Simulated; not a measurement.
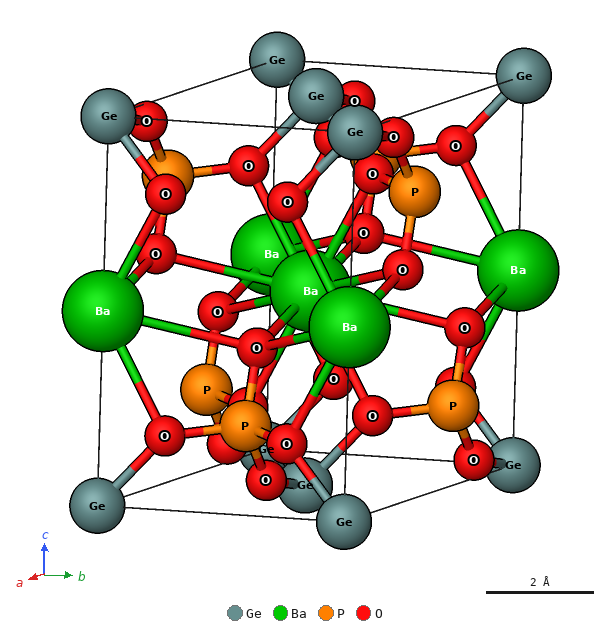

The structure above is drawn in ball-and-stick style and viewed slightly off an axis. The conventional unit cell is drawn as a box. Cell: a = 7.89 Å, b = 5.08 Å, c = 7.37 Å, α = 90.00°, β = 94.06°, γ = 90.00°.

Note that this is a generated cell, made by putting these elements into a known structure type (the compound may or may not exist in this form), and that it hasn't been relaxed. The program was used for an electronic-structure calculation on it.

Q: What can be read from this drawing?

A: It has the composition BaGeP2O8. It is base-centred monoclinic, space group C2/m (No. 12). Atoms per cell: 24 (2 Ba, 2 Ge, 4 P, 16 O). Ge is coordinated by six O in an octahedral arrangement at about 1.8 to 1.9 Å. Ba is coordinated by ten O at about 2.6 to 3.0 Å. P is coordinated by four O in a distorted tetrahedral arrangement at about 1.5 Å. O takes three kinds of site: 4i with one Ge and one P in a bent arrangement (about 1.8 Å to Ge, 1.5 Å to P); 4i with three Ba and one P in a distorted tetrahedral arrangement (about 2.6 to 3.0 Å to Ba, 1.5 Å to P); 8j with one P, one Ge and one Ba (about 1.6 Å to P, 1.9 Å to Ge, 2.6 Å to Ba). With all bonds counted the structure is a three-dimensional framework. Leaving out the bonds to Ba, what remains is GeP2O8 layers parallel to (001).

Method used: unnamed code, DFT, PAW plane waves, PBEsol. It ran with 420 eV cutoff, k-points about 0.28 Å⁻¹ apart, Fermi-Dirac smearing of 0.1 eV, no spin polarisation.

Q: What is the electronic character?

A: An insulator at this level, with a gap of 4.53 eV on the k-mesh.

Q: State the Bader charges by element.

A: Ba +1.65 e; Ge +2.55 e; P +3.76 e; O -1.51 to -1.45 e.

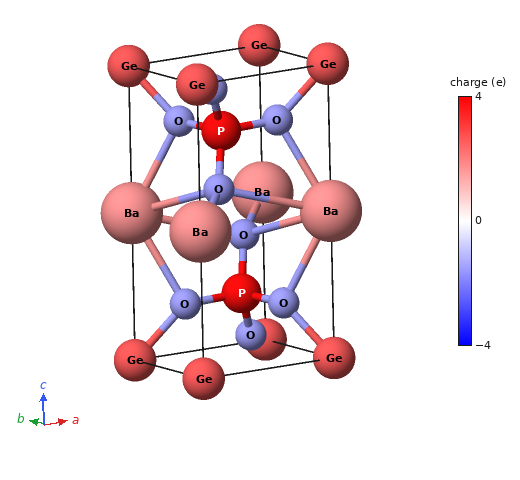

The atoms coloured by those charges. The run's cell of 12 atoms is drawn, so axes and origin can differ from the first picture.

Q: Does the calculation find this structure at rest?

A: No. The largest force is 0.48 eV/Å, on O. The pressure is 5.2 GPa, so the cell would expand.

The run behind this (12 atoms in its input) took 4.2 min on one thread (processor not recorded). The program was a development build.
